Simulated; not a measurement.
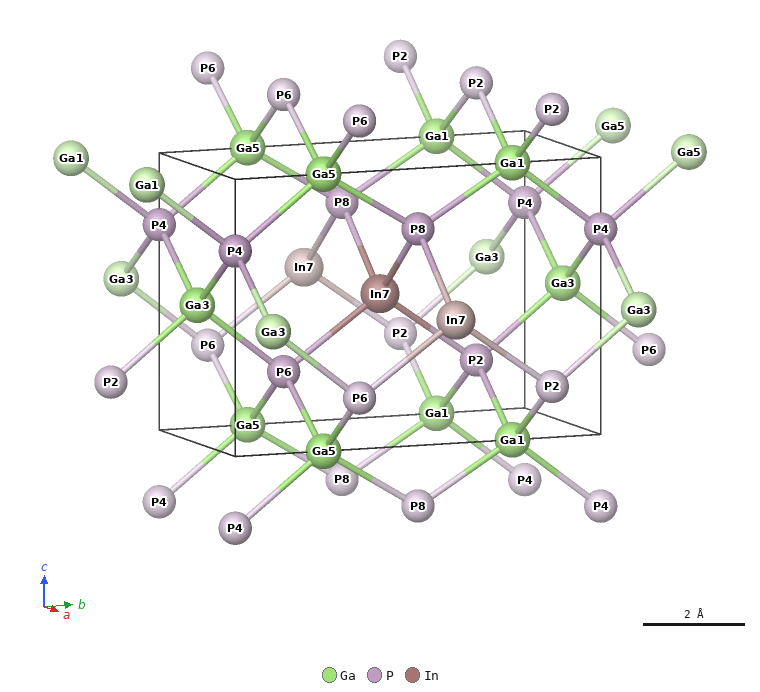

**Figure 1.** The structure as given in the input (ball-and-stick view of the cell of the calculation, seen slightly off an axis; neighbours outside the cell are drawn fainter; atoms are numbered from 1 in the order of the input). An atom can appear more than once, as a periodic image. Near neighbours in the periodic cell (some may lie outside the picture): Ga has 4 P at 2.35 to 2.39 Å; P has 3 Ga at 2.35 to 2.38 Å and 1 In at 2.53 Å; P has 4 Ga at 2.39 Å; In has 4 P at 2.51 to 2.53 Å; P has 2 Ga at 2.37 Å and 2 In at 2.51 Å.

## Run report: InGa₃P₄, band-structure calculation (part 1 of 2)

The run: band-structure calculation of InGa₃P₄ (8 atoms in the cell). Method and program: DFT, HSE06, plane waves, PAW, no spin polarisation (unnamed code).

The structure was built on a prototype by a generator; it need not be a known phase. The geometry comes from this level: r2SCAN. Figures and captions count atoms from 1; the log counts them from 0 in places.

**Log**
```
Warning: output.stress: scf.convergence.dr2_threshold = 1e-7 eV (the SCF's general default) is looser than the 8e-10 eV advised for a printed stress (1e-10 eV for each atom of the cell: 8). What an SCF threshold leaves in a stress goes as its square root, and in the free energy as the threshold itself, and one threshold admits the most on a small cell: of the crystals measured, under no hybrid functional and no lock of the moments, on runs that ended without the residual-converged pass, on stresses that held no estimate of that error, the worst erred by over 100 MPa in a component at 1e-7 eV an atom and by under 5 at 1e-10. Set scf.convergence.dr2_threshold to 8e-10 eV or tighter. The threshold is an SCF's pass mark: one that does not reach it within its budget of iterations ends unconverged, or closes short of it on a stop that the run arms, and scf.convergence.dr2_threshold's page says what that costs each kind of run
Warning: output.stress: scf.exx.energy_threshold = 1e-6 eV is looser than the 8e-8 eV advised for a stress under a hybrid functional (1e-8 eV for each atom of the cell: 8). Every SCF of the exchange loop can meet its threshold on dr2 while the loop round them stops early: no threshold on dr2 bounds what that leaves in the stress. Set scf.exx.energy_threshold to 8e-8 eV or tighter. The threshold is the loop's pass mark: a loop that does not reach it within its budget of cycles ends unconverged, and scf.exx.energy_threshold's page has the law
scf.n_extra_bands = 6 over 36 filled bands (N_el = 72.0): the run solves 42 bands
Engine: dft, x86_64-unknown-linux-gnu
Pseudopotentials: kind: paw
Pseudopotential: Ga, paw, valence charge 13, recommended cutoff 420 eV (normal), Ga.paw
Pseudopotential: P, paw, valence charge 5, recommended cutoff 420 eV (normal), P.paw
Pseudopotential: In, paw, valence charge 13, recommended cutoff 420 eV (normal), In.paw
Functional definition: HSE06
  parameter a = 0.25
  parameter omega = 0.11/bohr
  exchange = pbe_x - a*pbe_x_sr(omega) + a*exact_x_sr(omega)
  correlation = pbe_c
davidson cushion auto → on  (no smearing: the cushion is to keep the highest requested band from converging to the state above it; pin scf.eigensolver.cushion to override)
Crystal: 8 atoms, lattice volume = 172.249 Å³
Basis set: ecut = 420 eV, 3401 PW (Γ), exchange–correlation on 54×108×80 points (8 copies of the dense FFT grid, shifted against one another)
Bands: 42, of which v1, the nominal top of the filled ones, is band 36 counted from 1 (35 counted from 0)
Symmetry: 4 space group operations
Space group: Pmm2 (ITA 25), of the structure as read, at distance tolerance 5.6e-5 Å
k-points: 18 of 32 (time reversal used)
Non-local potential: Ga, projectors of the file, l = 0: 2, l = 1: 2, l = 2: 3, l = 3: 1
Non-local potential: P, projectors of the file, l = 0: 2, l = 1: 2, l = 2: 2
Non-local potential: In, projectors of the file, l = 0: 2, l = 1: 2, l = 2: 2, l = 3: 2
PAW form: soft (Blöchl's): semilocal exchange-correlation on the pseudo side does not see the compensation charge
PAW frozen core: Ga, regenerated for the run's functional, and the local potential with it (the file was generated under x = pbe(κ = 0.804, μ = 0.2195149727645171), c = pbe(β = 0.06672455060314922))
PAW frozen core: P, regenerated for the run's functional, and the local potential with it (the file was generated under x = pbe(κ = 0.804, μ = 0.2195149727645171), c = pbe(β = 0.06672455060314922))
PAW frozen core: In, regenerated for the run's functional, and the local potential with it (the file was generated under x = pbe(κ = 0.804, μ = 0.2195149727645171), c = pbe(β = 0.06672455060314922))
PAW one-centre angular grid: Ga, 590 points (default); XC on 64 Gauss nodes
PAW one-centre angular grid: P, 110 points (default); XC on 64 Gauss nodes
PAW one-centre angular grid: In, 590 points (default); XC on 64 Gauss nodes
Initial density: superposition of atomic densities (neutral atoms: chi_scale 0, normalization atom), corrected by the library's trained network
Initial wavefunctions: pseudopotential atomic-orbital guess
Functional: x = pbe(κ = 0.804, μ = 0.2195149727645171), c = pbe(β = 0.06672455060314922), warm-up for x = pbe(κ = 0.804, μ = 0.2195149727645171) + 0.25 (exact − pbe) at short range (hse, ω = 0.20786987370883472 Å⁻¹), c = pbe(β = 0.06672455060314922); HSE06 as pw.x's `hse` composes it (authors' and Libxc's form: `xc: wpbeh`)
SCF iter   1: F=—  HF=-19972.332087 eV  |F-HF|=—  |Δ(HF+E_count)|=         —  Δρ=1.51e-3  dr2=4.86e-3  ethr=1.77e-3  ⟨swp⟩=9.2  Hψ=3619  notcnv=0
preconditioner: auto → none  [insulator: Δε(μ)=1.289 eV  Ē_g=13.359 eV  n_scr=38 (ndim 8)  ℏωp=24.0 eV  f_vac=0.013]
iter 2 solved again at ethr=6.48e-7 eV; its pass at ethr=6.75e-6 eV (dr2=4.66e-4 eV) is discarded
SCF iter   2: F=—  HF=-19972.336421 eV  |F-HF|=—  |Δ(HF+E_count)|=   4.33e-3  Δρ=5.26e-4  dr2=4.67e-4  ethr=6.48e-7  ⟨swp⟩=3.8  Hψ=4992  notcnv=0  defer=29
SCF iter   3: F=-19972.336498 eV  HF=-19972.336490 eV  |F-HF|=8.78e-6  |Δ(HF+E_count)|=   6.82e-5  Δρ=2.55e-4  dr2=1.19e-4  ethr=6.48e-7  ⟨swp⟩=4.4  Hψ=2084  notcnv=0  defer=4
SCF 1 stopped early in 3 iterations: F = -19972.336498 eV  dr2 = 1.19e-4
  greatest PAW one-centre occupation: 0.994 electrons in one spin orbital (limit 2), on the Ga atom at site 0 (counted from 0), in its partial waves of l = 2
Initial density: handed on by an earlier stage of this run
Initial wavefunctions: those handed on with the density
Functional: x = pbe(κ = 0.804, μ = 0.2195149727645171) + 0.25 (exact − pbe) at short range (hse, ω = 0.20786987370883472 Å⁻¹), c = pbe(β = 0.06672455060314922); HSE06 as pw.x's `hse` composes it (authors' and Libxc's form: `xc: wpbeh`)
Exchange kernel: α = 0.2500, screened, ω = 0.2079 Å⁻¹, Wigner–Seitz truncation, v(0) = 1037.5617 eV·Å³, q-mesh 4×2×4, nearest image of the exchange supercell L = 15.71 Å, pair-density grid 20×36×25, without the augmentation charges, whose exchange is taken in its separable form by FFT convolution over the k-point mesh (sized by the pseudopotential files, 27×54×40 at the most), smooth part of the exact exchange by density-matrix convolution
Frozen-core exchange: fock
SCF iter   1: F=—  HF=-19980.075227 eV  |F-HF|=—  |Δ(HF+E_count)|=         —  Δρ=1.13e-2  dr2=9.14e-2  ethr=1.65e-6  ⟨swp⟩=8.1  Hψ=4349  notcnv=0
preconditioner: auto → none  [insulator: Δε(μ)=2.099 eV  Ē_g=15.844 eV  n_scr=38 (ndim 8)  ℏωp=24.0 eV  f_vac=0.011]
SCF iter   2: F=—  HF=-19980.031037 eV  |F-HF|=—  |Δ(HF+E_count)|=   4.42e-2  Δρ=2.36e-3  dr2=9.21e-3  ethr=1.65e-6  ⟨swp⟩=5.0  Hψ=3259  notcnv=0
SCF iter   3: F=—  HF=-19980.059392 eV  |F-HF|=—  |Δ(HF+E_count)|=   2.84e-2  Δρ=2.87e-3  dr2=5.59e-3  ethr=1.65e-6  ⟨swp⟩=4.7  Hψ=3187  notcnv=0
SCF iter   4: F=—  HF=-19980.058663 eV  |F-HF|=—  |Δ(HF+E_count)|=   7.29e-4  Δρ=1.01e-3  dr2=9.46e-4  ethr=1.65e-6  ⟨swp⟩=3.0  Hψ=2209  notcnv=0
SCF iter   5: F=—  HF=-19980.058672 eV  |F-HF|=—  |Δ(HF+E_count)|=   9.09e-6  Δρ=1.44e-4  dr2=1.07e-4  ethr=8.41e-7  ⟨swp⟩=2.6  Hψ=1691  notcnv=0
SCF iter   6: F=—  HF=-19980.059498 eV  |F-HF|=—  |Δ(HF+E_count)|=   8.26e-4  Δρ=2.12e-4  dr2=4.95e-5  ethr=6.60e-8  ⟨swp⟩=4.9  Hψ=3052  notcnv=0
SCF iter   7: F=—  HF=-19980.059475 eV  |F-HF|=—  |Δ(HF+E_count)|=   2.32e-5  Δρ=4.38e-5  dr2=2.04e-5  ethr=6.60e-8  ⟨swp⟩=4.0  Hψ=2342  notcnv=0
SCF iter   8: F=-19980.059470 eV  HF=-19980.059470 eV  |F-HF|=1.69e-7  |Δ(HF+E_count)|=   5.02e-6  Δρ=1.48e-5  dr2=1.05e-6  ethr=2.73e-8  ⟨swp⟩=3.7  Hψ=1868  notcnv=0
SCF 2 stopped early in 8 iterations: F = -19980.059470 eV  dr2 = 1.05e-6
  Residual-converged pass: ⟨swp⟩=4.1  Hψ=2412  notcnv=0  max |occ|·‖R‖ = 6.4e-6 eV (tolerance 6.7e-6 eV)  dr2=1.06e-6  dr2_onsite=7.57e-9  max |Δocc| = 0.0e0
  greatest PAW one-centre occupation: 0.995 electrons in one spin orbital (limit 2), on the Ga atom at site 0 (counted from 0), in its partial waves of l = 2
hybrid outer 1: dexx = +3.441e-2 eV, tail = 9.15e-5 eV
Exchange kernel: α = 0.2500, screened, ω = 0.2079 Å⁻¹, Wigner–Seitz truncation, v(0) = 1037.5617 eV·Å³, q-mesh 4×2×4, nearest image of the exchange supercell L = 15.71 Å, pair-density grid 20×36×25, without the augmentation charges, whose exchange is taken in its separable form by FFT convolution over the k-point mesh (sized by the pseudopotential files, 27×54×40 at the most), smooth part of the exact exchange by density-matrix convolution
Frozen-core exchange: fock
SCF iter   1: F=—  HF=-19980.058695 eV  |F-HF|=—  |Δ(HF+E_count)|=         —  Δρ=4.88e-5  dr2=6.16e-6  ethr=6.35e-7  ⟨swp⟩=3.4  Hψ=1836  notcnv=0
preconditioner: auto → none  [insulator: Δε(μ)=2.156 eV  Ē_g=15.696 eV  n_scr=38 (ndim 8)  ℏωp=24.0 eV  f_vac=0.011]
SCF iter   2: F=—  HF=-19980.058695 eV  |F-HF|=—  |Δ(HF+E_count)|=   1.52e-7  Δρ=1.49e-5  dr2=7.39e-7  ethr=7.58e-9  ⟨swp⟩=4.3  Hψ=2639  notcnv=0
SCF iter   3: F=—  HF=-19980.058699 eV  |F-HF|=—  |Δ(HF+E_count)|=   3.26e-6  Δρ=1.54e-5  dr2=4.13e-7  ethr=4.23e-10  ⟨swp⟩=5.3  Hψ=2768  notcnv=0  defer=6
SCF iter   4: F=—  HF=-19980.058698 eV  |F-HF|=—  |Δ(HF+E_count)|=   1.05e-7  Δρ=3.92e-6  dr2=2.99e-8  ethr=4.23e-10  ⟨swp⟩=3.0  Hψ=2311  notcnv=0
SCF iter   5: F=—  HF=-19980.058699 eV  |F-HF|=—  |Δ(HF+E_count)|=   1.29e-7  Δρ=2.50e-6  dr2=1.94e-8  ethr=1.92e-11  ⟨swp⟩=5.9  Hψ=2678  notcnv=0  defer=15
SCF iter   6: F=—  HF=-19980.058699 eV  |F-HF|=—  |Δ(HF+E_count)|=   5.69e-9  Δρ=5.03e-7  dr2=1.44e-9  ethr=1.92e-11  ⟨swp⟩=4.1  Hψ=2093  notcnv=0
SCF iter   7: F=-19980.058699 eV  HF=-19980.058699 eV  |F-HF|=4.07e-10  |Δ(HF+E_count)|=   6.95e-9  Δρ=5.82e-7  dr2=7.70e-10  ethr=1.00e-12  ⟨swp⟩=7.3  Hψ=3060  notcnv=0
SCF 3 converged in 7 iterations: F = -19980.058699 eV  dr2 = 7.70e-10
  Residual-converged pass: ⟨swp⟩=2.2  Hψ=1358  notcnv=0  max |occ|·‖R‖ = 8.4e-7 eV (tolerance 8.9e-7 eV)  dr2=7.70e-10  dr2_onsite=3.20e-11  max |Δocc| = 0.0e0
```

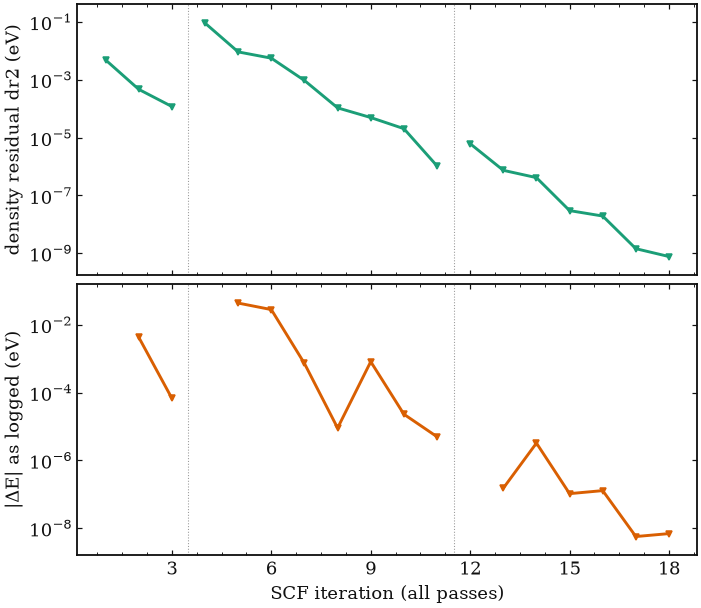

**Figure 2.** Convergence of the self-consistent field: density residual dr2 and size of the energy change against the SCF iteration. The run starts with a semilocal functional; after that each stretch between dotted lines is one SCF of the hybrid functional between two exact rebuilds of the exchange operator by the outer loop. Early passes are stopped at a loose threshold. The passes take 3, 8 and 7 iterations.

```
hybrid outer 2: dexx = +3.808e-6 eV, tail = 5.34e-8 eV, Δε = 2.58e-3 eV (about 6.80e-5 eV left of the loop's levels), ΔF = 4.39e-3 eV/Å (tail 6.61e-4)
the search or the solves at the SCF's close seem to have found levels that the self-consistency loop had missed (the run counts 2). By its estimate they hold under 1e-12 electrons; where the run keeps them, the occupations were computed again with them
NSCF: frozen V_eff on 8 k-points
hybrid SCF converged: 2 outer / 15 inner (+3 warm-up), last move |dexx| = 3.81e-6 eV, tail = 5.34e-8 eV
Stability not checked: this state was not tested for a lower state beside it, because the functional holds exact exchange (a hybrid, or Hartree-Fock), whose exchange loop this test does not read (fock_operator; see scf.lower_state_search)
Free energy (F): -19980.058698 eV
Frozen-core exchange: fock
Harris-Foulkes:  -19980.058698 eV  (|F-HF|=4.07e-10)
Internal energy: -19980.058698 eV  (E = F + TS)
E sigma→0 (E₀):  -19980.058698 eV
Fermi energy:    6.670156 eV
--- Per-component energies (eV) ---
  E_band       = -369.150511
  E_kinetic    = 869.315021
  E_local      = -8054.199967  (includes V_loc(G=0)·N_el)
  E_nonlocal   = 1781.563091
  E_hartree    = 3642.343594
  E_xc         = -537.387414
  E_vxc        = -415.472898  (∫ρ·V_xc dr)
  E_exx        = -209.260782  (= α·E_x^exact, valence–valence)
  E_paw        = -12336.946922  (= ΣΔE_a)
  E_vpaw       = -1416.520452  (= ΣTr[D̂ρ^β])
  E_aug_tail   = -0.000298  (compensation charges beyond the density's cutoff)
  E_ewald      = -5136.030381
  E_core_change = 0.545359  (= ΣΔE_core)
  E_smearing   = -0.000000  (= −TS)
  E_closure    = -0.000000  (closes the sum)
  Σ components = -19980.058698   (vs F -19980.058698, Δ=3.64e-12)
```

Cost: the HSE06 single point behind this (8 atoms in its input) took 1.7 min of wall time on 4 threads of Intel Xeon Platinum 8488C (Sapphire Rapids), with a peak memory of 3.2 GiB. The command was `dft run input.yaml --threads 4 --pin off --max-ram 6451MiB --backend cpu --events-out ev --progress --plain --runs-dir out`. The host was shared, and the unnamed code was a development build.
